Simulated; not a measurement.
# Geometry relaxation, with input and output: W

The run: geometry relaxation of W (R-3m, 3 atoms in the cell). Method and program: DFT r2SCAN, scalar-relativistic, plane waves, PAW, no spin polarisation.

The structure was made by swapping elements on the sites of another compound; it need not be a known phase. It belongs to a series of runs on one base structure; here: samarium (9R) type (R-3m, No. 166).

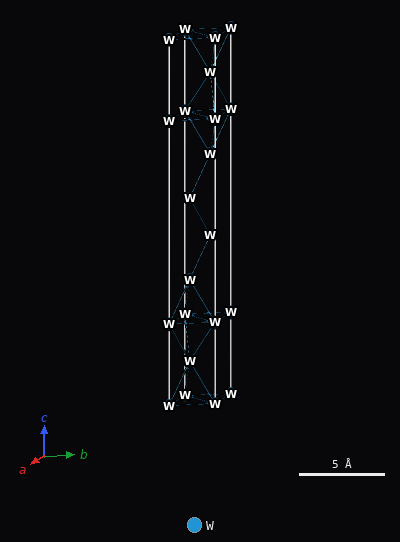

**Figure 1.** The structure as given in the input (ball-and-stick view of the cell 3 times as large as that of the calculation, set on its symmetry axes, seen slightly off an axis). Near neighbours in the crystal (not all of them lie inside the picture): W has 12 W at 2.76 to 2.95 Å.

### Input file
```yaml
crystal:
  lattice:
    - [1.381232683, 0.7974550614, 7.4244004316]
    - [-1.381232683, 0.7974550614, 7.4244004316]
    - [0.0, -1.5949101227, 7.4244004316]
  atoms:
    - { symbol: W, position: [0.0, 0.0, 0.0] }
    - { symbol: W, position: [0.2223320979, 0.2223320979, 0.2223320979] }
    - { symbol: W, position: [0.7776679021, 0.7776679021, 0.7776679021] }
basis:
  ecutwfc: 500
kpoints:
  mp_grid: { grid: [9, 9, 9] }
hamiltonian:
  xc: r2scan
scf:
  occupations: { method: gaussian, width: 0.1 }
  lower_state_search: "off"
output:
  forces: true
  stress: true
  eigenvalues: true
relax:
  adjacent_minimum: "off"
  f_tol: 0.04
  max_steps: 70
  cell: { stress_tol: 0.4 }
```

### The program's output
```
basis.fft_grid_basis auto: the FFT boxes are laid along the combinations [[1, 0, -1], [0, 1, -1], [0, 0, 1]] of the cell's own vectors, 2.762, 2.762 and 7.594 Å long. The dense box has 24×24×60 points. Along the cell's own vectors, as sized, it would have 60×60×60, 6.25 times as many. Of the 12 symmetry operations that the crystal satisfies within crystal.symmetry.tolerance (time reversal apart; of a slab, those that keep its plane) the dense box along the cell's own vectors carries 12, and the one as laid loses 8 of those. basis.fft_grid_basis: typed keeps the cell's own vectors: state it where this run's energies or levels are differenced outside the engine with another run's, or held beside a run that keeps those vectors.
Engine: dft, x86_64-unknown-linux-gnu
Pseudopotentials: kind: paw
Pseudopotential: W, paw, valence charge 14, recommended cutoff 500 eV (meta_gga), W.paw
Functional definition: r2SCAN
  parameter k0 = 0.174
  parameter k1 = 0.065
  parameter a1 = 4.9479
  exchange = r2scan_x(k0 = k0, k1 = k1, a1 = a1)
  correlation = r2scan_c
Crystal: 3 atoms, lattice volume = 49.067 Å³
Basis set: ecut = 500 eV, 1215 PW (Γ), FFT grids on a1−a3, a2−a3, a3, exchange–correlation on 96×96×240 points (64 copies of the dense FFT grid, shifted against one another)
Bands: 26, of which v1, the nominal top of the filled ones, is band 21 counted from 1 (20 counted from 0)
Symmetry: 12 space group operations
Space group: R-3m (ITA 166), of the structure as read, at distance tolerance 3.7e-5 Å
k-points: 85 of 729
Non-local potential: W, projectors of the file, l = 0: 3, l = 1: 2, l = 2: 2, l = 3: 1
PAW form: soft (Blöchl's): semilocal exchange-correlation on the pseudo side does not see the compensation charge
PAW frozen core: W, regenerated for the run's functional (the file was generated under x = pbe(κ = 0.804, μ = 0.2195149727645171), c = pbe(β = 0.06672455060314922))
PAW one-centre angular grid: W, 590 points (default); XC on 160 Gauss nodes
Initial density: superposition of atomic densities (neutral atoms: chi_scale 0, normalization atom), corrected by the library's trained network
Initial wavefunctions: pseudopotential atomic-orbital guess
Functional: x = r2scan, c = r2scan; τ floored in thin density (d = 2e-4 eV/Å³)
SCF iter   1: F=-31190.194997 eV  HF=-31190.162516 eV  |F-HF|=3.25e-2  |Δ(HF+E_count)|=         —  Δρ=9.47e-3  dr2=3.02e-2  dr2_τ=1.35e-1  ethr=1.77e-3  ⟨swp⟩=5.0  Hψ=9831  notcnv=0
preconditioner: auto → Kerker (q_TF=auto, 2.658 Å⁻¹)  [metal: Δε(μ)=0.010 eV  Ē_g=5.214 eV  σ=0.100 eV  W_gap=0.06  n_scr=12 (ndim 8)  ℏωp=22.5 eV  f_vac=0.000  D(μ)=4.22/eV (n_scr^D=50)]
SCF iter   2: F=-31190.204391 eV  HF=-31190.204382 eV  |F-HF|=8.52e-6  |Δ(HF+E_count)|=   4.19e-2  Δρ=6.07e-3  dr2=1.03e-2  dr2_τ=6.33e-4  ethr=7.18e-5  ⟨swp⟩=2.3  Hψ=3855  notcnv=0  defer=1
SCF iter   3: F=-31190.205090 eV  HF=-31190.206352 eV  |F-HF|=1.26e-3  |Δ(HF+E_count)|=   1.97e-3  Δρ=1.24e-3  dr2=1.75e-3  dr2_τ=2.37e-4  ethr=2.45e-5  ⟨swp⟩=2.0  Hψ=3264  notcnv=0  defer=1
SCF iter   4: F=-31190.206288 eV  HF=-31190.206313 eV  |F-HF|=2.50e-5  |Δ(HF+E_count)|=   3.94e-5  Δρ=4.26e-4  dr2=8.57e-5  dr2_τ=1.10e-5  ethr=4.16e-6  ⟨swp⟩=1.6  Hψ=2613  notcnv=0  defer=1
SCF iter   5: F=-31190.206318 eV  HF=-31190.206319 eV  |F-HF|=9.99e-7  |Δ(HF+E_count)|=   5.90e-6  Δρ=1.35e-4  dr2=8.32e-6  dr2_τ=7.73e-7  ethr=2.04e-7  ⟨swp⟩=2.1  Hψ=2651  notcnv=0  defer=1
SCF iter   6: F=-31190.206320 eV  HF=-31190.206320 eV  |F-HF|=8.18e-8  |Δ(HF+E_count)|=   9.70e-7  Δρ=2.61e-5  dr2=2.60e-7  dr2_τ=1.63e-8  ethr=1.98e-8  ⟨swp⟩=2.2  Hψ=2924  notcnv=0  defer=1
SCF iter   7: F=-31190.206320 eV  HF=-31190.206320 eV  |F-HF|=6.37e-9  |Δ(HF+E_count)|=   1.21e-7  Δρ=6.10e-6  dr2=2.15e-8  dr2_τ=1.49e-9  ethr=2.38e-10  ⟨swp⟩=6.8  Hψ=8141  notcnv=0
SCF 1 converged in 7 iterations: F = -31190.206320 eV  dr2 = 2.15e-8
  greatest PAW one-centre occupation: 0.999 electrons in one spin orbital (limit 2), on the W atom at site 0 (counted from 0), in its partial waves of l = 0
relax step   1: F+E_penalty+E_count = -31190.20632005 eV  Δ(F+E_penalty+E_count) = +0.000e0 eV  max|allowed force component| = 8.737e-2 eV/Å  Δτ_max = 0.0000 Å  P = -1.059 GPa  Ω = 49.067 Å³  (7 SCF iters, dr2 threshold 1.00e-7 eV, accepted)
Crystal: 3 atoms, lattice volume = 48.024 Å³
Basis set: ecut = 500 eV, 1185 PW (Γ), FFT grids on a1−a3, a2−a3, a3, exchange–correlation on 96×96×240 points (64 copies of the dense FFT grid, shifted against one another)
Initial density: handed on by an earlier stage of this run
Initial wavefunctions: those handed on with the density
iter 1 solved again at ethr=1.67e-4 eV; its pass at ethr=3.10e-3 eV (dr2=7.00e-2 eV) is discarded
SCF iter   1: F=-31190.124967 eV  HF=-31190.110521 eV  |F-HF|=1.44e-2  |Δ(HF+E_count)|=         —  Δρ=5.88e-3  dr2=7.02e-2  dr2_τ=1.86e-1  ethr=1.67e-4  ⟨swp⟩=1.3  Hψ=13401  notcnv=0  defer=1
preconditioner: auto → Kerker (q_TF=auto, 2.668 Å⁻¹)  [metal: Δε(μ)=0.011 eV  Ē_g=5.333 eV  σ=0.100 eV  W_gap=0.06  n_scr=12 (ndim 8)  ℏωp=22.7 eV  f_vac=0.000  D(μ)=4.11/eV (n_scr^D=50)]
SCF iter   2: F=-31190.182629 eV  HF=-31190.186112 eV  |F-HF|=3.48e-3  |Δ(HF+E_count)|=   7.56e-2  Δρ=2.79e-3  dr2=5.88e-3  dr2_τ=8.70e-4  ethr=1.67e-4  ⟨swp⟩=2.6  Hψ=3921  notcnv=0  defer=2
SCF iter   3: F=-31190.183677 eV  HF=-31190.185852 eV  |F-HF|=2.17e-3  |Δ(HF+E_count)|=   2.60e-4  Δρ=1.29e-3  dr2=2.71e-3  dr2_τ=1.38e-4  ethr=1.40e-5  ⟨swp⟩=1.4  Hψ=2836  notcnv=0  defer=2
SCF iter   4: F=-31190.185603 eV  HF=-31190.185625 eV  |F-HF|=2.13e-5  |Δ(HF+E_count)|=   2.27e-4  Δρ=2.47e-4  dr2=4.24e-5  dr2_τ=2.52e-6  ethr=6.46e-6  ⟨swp⟩=2.1  Hψ=3039  notcnv=0  defer=2
SCF iter   5: F=-31190.185620 eV  HF=-31190.185622 eV  |F-HF|=2.04e-6  |Δ(HF+E_count)|=   2.81e-6  Δρ=8.45e-5  dr2=3.71e-6  dr2_τ=5.19e-7  ethr=1.01e-7  ⟨swp⟩=2.0  Hψ=3007  notcnv=0  defer=2
SCF iter   6: F=-31190.185622 eV  HF=-31190.185622 eV  |F-HF|=9.18e-8  |Δ(HF+E_count)|=   2.83e-7  Δρ=1.75e-5  dr2=2.08e-7  dr2_τ=7.81e-9  ethr=7.14e-10  ⟨swp⟩=5.5  Hψ=10032  notcnv=0
SCF 2 converged in 6 iterations: F = -31190.185622 eV  dr2 = 2.08e-7
  greatest PAW one-centre occupation: 0.999 electrons in one spin orbital (limit 2), on the W atom at site 2 (counted from 0), in its partial waves of l = 0
relax step   2: F+E_penalty+E_count = -31190.18562221 eV  Δ(F+E_penalty+E_count) = +2.070e-2 eV  max|allowed force component| = 4.705e-1 eV/Å  Δτ_max = 0.0233 Å  P = +4.483 GPa  Ω = 48.024 Å³  energy of the carried Pulay correction = +5.770e-4 eV  (6 SCF iters, dr2 threshold 3.00e-7 eV, rejected (line search))
Crystal: 3 atoms, lattice volume = 48.823 Å³
iter 1 solved again at ethr=1.23e-4 eV; its pass at ethr=3.10e-3 eV (dr2=5.16e-2 eV) is discarded
SCF iter   1: F=-31190.163813 eV  HF=-31190.156204 eV  |F-HF|=7.61e-3  |Δ(HF+E_count)|=         —  Δρ=4.75e-3  dr2=5.12e-2  dr2_τ=1.27e-1  ethr=1.23e-4  ⟨swp⟩=1.1  Hψ=12662  notcnv=0
preconditioner: auto → Kerker (q_TF=auto, 2.661 Å⁻¹)  [metal: Δε(μ)=0.017 eV  Ē_g=5.256 eV  σ=0.100 eV  W_gap=0.09  n_scr=12 (ndim 8)  ℏωp=22.5 eV  f_vac=0.000  D(μ)=4.22/eV (n_scr^D=50)]
SCF iter   2: F=-31190.205670 eV  HF=-31190.209102 eV  |F-HF|=3.43e-3  |Δ(HF+E_count)|=   5.29e-2  Δρ=2.14e-3  dr2=4.95e-3  dr2_τ=4.43e-4  ethr=1.22e-4  ⟨swp⟩=2.6  Hψ=3829  notcnv=0
SCF iter   3: F=-31190.208081 eV  HF=-31190.208970 eV  |F-HF|=8.89e-4  |Δ(HF+E_count)|=   1.32e-4  Δρ=9.17e-4  dr2=1.17e-3  dr2_τ=4.68e-5  ethr=1.18e-5  ⟨swp⟩=1.0  Hψ=2570  notcnv=0
SCF iter   4: F=-31190.208828 eV  HF=-31190.208840 eV  |F-HF|=1.13e-5  |Δ(HF+E_count)|=   1.31e-4  Δρ=1.71e-4  dr2=1.99e-5  dr2_τ=9.68e-7  ethr=2.78e-6  ⟨swp⟩=2.2  Hψ=3155  notcnv=0
SCF iter   5: F=-31190.208825 eV  HF=-31190.208833 eV  |F-HF|=7.83e-6  |Δ(HF+E_count)|=   6.41e-6  Δρ=6.94e-5  dr2=8.66e-6  dr2_τ=5.37e-7  ethr=4.75e-8  ⟨swp⟩=2.0  Hψ=3539  notcnv=0
SCF iter   6: F=-31190.208832 eV  HF=-31190.208832 eV  |F-HF|=2.09e-7  |Δ(HF+E_count)|=   8.04e-7  Δρ=2.16e-5  dr2=3.86e-7  dr2_τ=4.47e-8  ethr=2.06e-8  ⟨swp⟩=1.8  Hψ=2812  notcnv=0
SCF iter   7: F=-31190.208834 eV  HF=-31190.208834 eV  |F-HF|=4.43e-9  |Δ(HF+E_count)|=   1.27e-6  Δρ=5.86e-6  dr2=1.87e-8  dr2_τ=4.46e-10  ethr=9.19e-10  ⟨swp⟩=2.0  Hψ=2984  notcnv=0
SCF iter   8: F=-31190.208834 eV  HF=-31190.208834 eV  |F-HF|=7.31e-10  |Δ(HF+E_count)|=  2.07e-10  Δρ=1.11e-6  dr2=1.07e-9  dr2_τ=7.05e-11  ethr=4.57e-12  ⟨swp⟩=6.1  Hψ=9139  notcnv=0
SCF 3 converged in 8 iterations: F = -31190.208834 eV  dr2 = 1.07e-9
relax step   3: F+E_penalty+E_count = -31190.20883358 eV  Δ(F+E_penalty+E_count) = -2.514e-3 eV  max|allowed force component| = 5.442e-3 eV/Å  Δτ_max = 0.0037 Å  P = +0.066 GPa  Ω = 48.823 Å³  energy of the carried Pulay correction = +1.338e-4 eV  (8 SCF iters, accepted)
Initial wavefunctions: pseudopotential atomic-orbital guess (no wavefunctions were taken with the density)
iter 1 solved again at ethr=5.29e-9 eV; its pass at ethr=3.10e-3 eV (dr2=2.22e-6 eV) is discarded
SCF iter   1: F=-31190.208692 eV  HF=-31190.208692 eV  |F-HF|=4.41e-8  |Δ(HF+E_count)|=         —  Δρ=2.24e-5  dr2=2.80e-8  dr2_τ=3.48e-7  ethr=5.29e-9  ⟨swp⟩=4.3  Hψ=16738  notcnv=0
preconditioner: auto → Kerker (q_TF=auto, 2.661 Å⁻¹)  [metal: Δε(μ)=0.013 eV  Ē_g=5.257 eV  σ=0.100 eV  W_gap=0.07  n_scr=12 (ndim 8)  ℏωp=22.5 eV  f_vac=0.000  D(μ)=4.28/eV (n_scr^D=50)]
SCF iter   2: F=-31190.208692 eV  HF=-31190.208692 eV  |F-HF|=8.12e-9  |Δ(HF+E_count)|=   4.62e-7  Δρ=1.18e-5  dr2=7.93e-9  dr2_τ=1.06e-8  ethr=6.66e-11  ⟨swp⟩=2.4  Hψ=3601  notcnv=0
SCF iter   3: F=-31190.208692 eV  HF=-31190.208692 eV  |F-HF|=2.22e-10  |Δ(HF+E_count)|=   8.79e-9  Δρ=9.81e-7  dr2=4.27e-10  dr2_τ=1.47e-10  ethr=4.57e-12  ⟨swp⟩=4.2  Hψ=9338  notcnv=0
SCF 4 converged in 3 iterations: F = -31190.208692 eV  dr2 = 4.27e-10
relax step   4: F+E_penalty+E_count = -31190.20869239 eV  Δ(F+E_penalty+E_count) = +1.412e-4 eV  max|allowed force component| = 5.441e-3 eV/Å  Δτ_max = 0.0000 Å  P = +0.064 GPa  Ω = 48.823 Å³  stress off target by 1.49e-1 GPa  SCF on the basis re-selected at this cell (its energy is not comparable with the rows above)  (3 SCF iters)
```

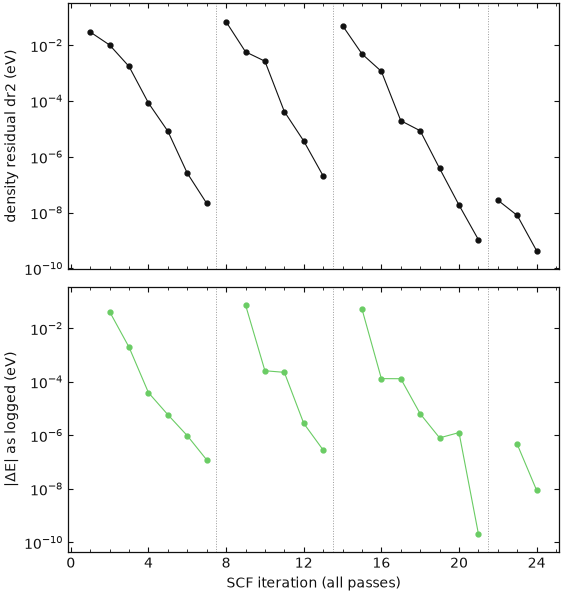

**Figure 2.** Convergence of the self-consistent field: density residual dr2 and size of the energy change against the SCF iteration. The dotted lines part the SCF passes of the relaxation: geometry steps, rejected trials and re-solves on a re-selected basis. The passes take 7, 6, 8 and 3 iterations.

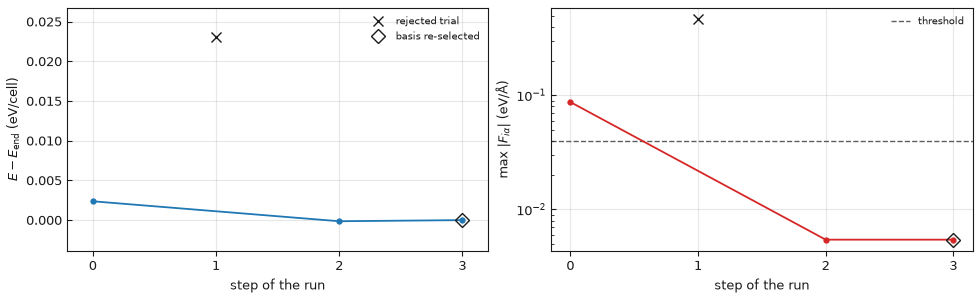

**Figure 3.** Progress of the relaxation, step by step (the first geometry is step 0 here and step 1 in the log).

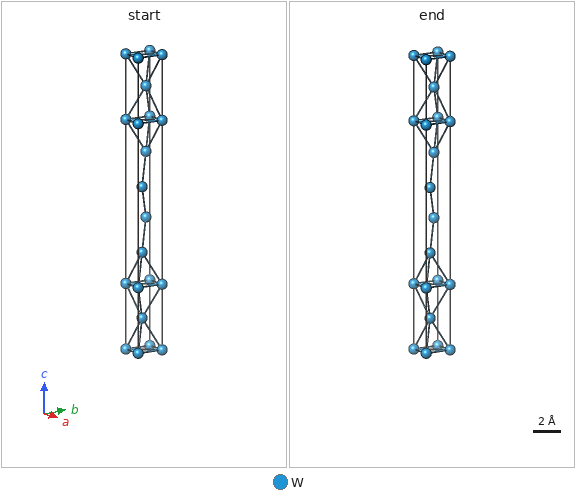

**Figure 4.** Before (left) and after (right) the relaxation, at one scale (ball-and-stick view of the cell 3 times as large as that of the calculation, set on its symmetry axes, seen slightly off an axis). After 2 geometry steps the energy has fallen by 2.5 meV per cell of the calculation. Largest force component: 0.087 eV/Å at the start, 0.0054 eV/Å at the end. The pressure goes from −1.06 to 0.06 GPa. The line search rejected the trial step at point 1 (counted from 0) and went back. The atoms keep their places relative to the cell (all moves are under 0.005 Å). The volume changes by −0.5 %, with a = b 2.762 → 2.763 Å (0.0 %), c 22.273 → 22.150 Å (−0.6 %). Among the contacts that change: W1–W2 2.942 → 2.928 Å, W2–W3 2.948 → 2.943 Å. The space group stays R-3m (No. 166). A last SCF at the same geometry on a re-selected plane-wave basis shifts the energy by +0.1 meV per cell of the calculation. (Atoms are counted from 1 in the order of the input.)

```
basis re-selected at this cell: Δ(F+E_penalty+E_count) = +1.412e-4 eV, ΔP = -0.002 GPa vs the last step (what re-selecting the basis moved, of the pressure what is left beyond the Pulay correction that the steps carried, after the strain that the cell walked since its last selection, with what the two solves' SCF thresholds leave and, on support functions, any second-order correction that the steps lacked; it is no measure of the basis error at this ecutwfc). This SCF's stress stands 1.49e-1 GPa from its target on what of the cell is left free (relax.cell.stress_tol is 4.00e-1 GPa) and its largest allowed force component is 5.44e-3 eV/Å (relax.f_tol is 4.00e-2 eV/Å): within both
SCF converged after 3 iterations
Free energy (F): -31190.208692 eV
Harris-Foulkes:  -31190.208692 eV  (|F-HF|=2.22e-10)
Internal energy: -31190.187297 eV  (E = F + TS)
E sigma→0 (E₀):  -31190.197995 eV
Entropy (-TS):   -0.021395 eV (-7.132 meV/atom)
Fermi energy:    21.467651 eV
--- Per-component energies (eV) ---
  E_band       = -311.042174
  E_kinetic    = 1350.935557
  E_local      = -1869.005140  (includes V_loc(G=0)·N_el)
  E_nonlocal   = 4.554225
  E_hartree    = 670.061324
  E_xc         = -746.068832
  E_vxc        = -778.468137  (∫ρ·V_xc dr)
  E_paw        = -25779.527288  (= ΣΔE_a)
  E_vpaw       = -399.536031  (= ΣTr[D̂ρ^β])
  E_aug_tail   = -0.000152  (compensation charges beyond the density's cutoff)
  E_vtau       = 40.354872  (kinetic-family band-sum trace: ∫τ·v_τ [+ j·A + Jᵃ·Aᵃ] dr)
  E_ewald      = -4819.373145
  E_core_change = -1.763846  (= ΣΔE_core)
  E_smearing   = -0.021395  (= −TS)
  E_closure    = 0.000000  (closes the sum)
  Σ components = -31190.208692   (vs F -31190.208692, Δ=0.00e0)
--- Forces (eV/Å), atoms counted from 1 ---
  atom   1  W     -0.00000000     0.00000000     0.00000000
  atom   2  W     -0.00000000     0.00000000     0.00544140
  atom   3  W      0.00000000    -0.00000000    -0.00544140
  max |Σ_I F_I| component: 1.73e-18 eV/Å
--- Stress (GPa, compression-positive) ---
        0.148932       0.000000       0.000000
        0.000000       0.148932      -0.000000
        0.000000      -0.000000      -0.105949
  P = ⅓ Tr σ = 0.0640 GPa (0.640 kbar)
--- Band table (eV; the first three rows and the last of 85) ---
  k-point 0: bands = ["-54.1687", "-54.1171", "-54.0830", "-18.0952", "-18.0872", "-17.3243", "-17.1049", "-17.1049", "-17.0876", "-17.0876", "-17.0139", "-17.0139", "11.8475", "14.7240", "14.7376", "19.4715", "19.5099", "19.6129", "20.9520", "20.9520", "21.0973", "21.0973", "21.4854", "21.4854", "23.8865", "23.8865"]
  k-point 1: bands = ["-54.1530", "-54.1048", "-54.0702", "-18.0918", "-18.0324", "-17.3327", "-17.2560", "-17.2297", "-17.1700", "-17.1438", "-17.1247", "-17.0430", "12.3896", "15.1702", "15.3723", "18.9887", "19.1738", "19.7479", "20.4683", "20.8196", "21.1746", "21.4179", "21.5933", "21.9427", "23.1872", "23.4924"]
  k-point 2: bands = ["-54.1126", "-54.0735", "-54.0379", "-18.0425", "-17.9763", "-17.6215", "-17.5794", "-17.5186", "-17.3488", "-17.2388", "-17.2177", "-17.1179", "13.7841", "16.0864", "16.6349", "18.1805", "18.4209", "19.5242", "19.9464", "20.3316", "21.1750", "22.3340", "22.3463", "22.8262", "22.9697", "23.5218"]
  k-point 84: bands = ["-54.1420", "-54.1236", "-54.0624", "-18.2833", "-17.6206", "-17.5718", "-17.2742", "-17.1960", "-17.1676", "-17.1619", "-17.0923", "-17.0572", "13.3261", "13.4659", "15.7429", "19.1467", "19.3376", "20.1182", "20.4072", "20.8641", "20.9852", "21.3987", "21.6665", "21.8391", "23.8526", "23.9166"]
--- Relaxed structure (3 steps of the walk, 2 accepted, 1 SCFs on fresh bases) ---
  F+E_penalty+E_count = -31190.20869239 eV   max|allowed force component| = 5.441e-3 eV/Å   (the final SCF, on the basis selected at the relaxed cell)
  cell:  # Å, volume = 48.8227 Å³
    - [1.3816133428761062, 0.7976748354420744, 7.38343275003287]
    - [-1.3816133428761062, 0.7976748354420744, 7.38343275003287]
    - [2.726872466635125e-34, -1.595349670834424, 7.383432750038241]
  atoms:
    - { symbol: W, position: [-1.0990228583084303e-31, -1.0992649339859595e-31, 2.198266175171861e-31] }
    - { symbol: W, position: [0.2224985244253494, 0.2224985244253494, 0.22249852442534934] }
    - { symbol: W, position: [0.7775014755746508, 0.7775014755746508, 0.7775014755746508] }
```

### Key numbers

```csv
quantity,value
outcome,converged
space group (tolerance 0.01 Å),R-3m (166)
electrons treated,42
free energy,−31190.2087 eV
Fermi energy,21.468 eV
gap on the k-point mesh,none (metallic)
pressure,0.06 GPa
final volume,48.82 Å³
largest force (length of the vector) at the end,0.005 eV/Å
final cell,"a = 7.554 Å, b = 7.554 Å, c = 7.554 Å, α = 21.08°, β = 21.08°, γ = 21.08°"
hardware,"4 threads of an x86-64 CPU, shared host"
wall time,13 s (CPU time 45 s)
peak memory,0.72 GiB
```

Spin–orbit coupling is left out, which matters for W.
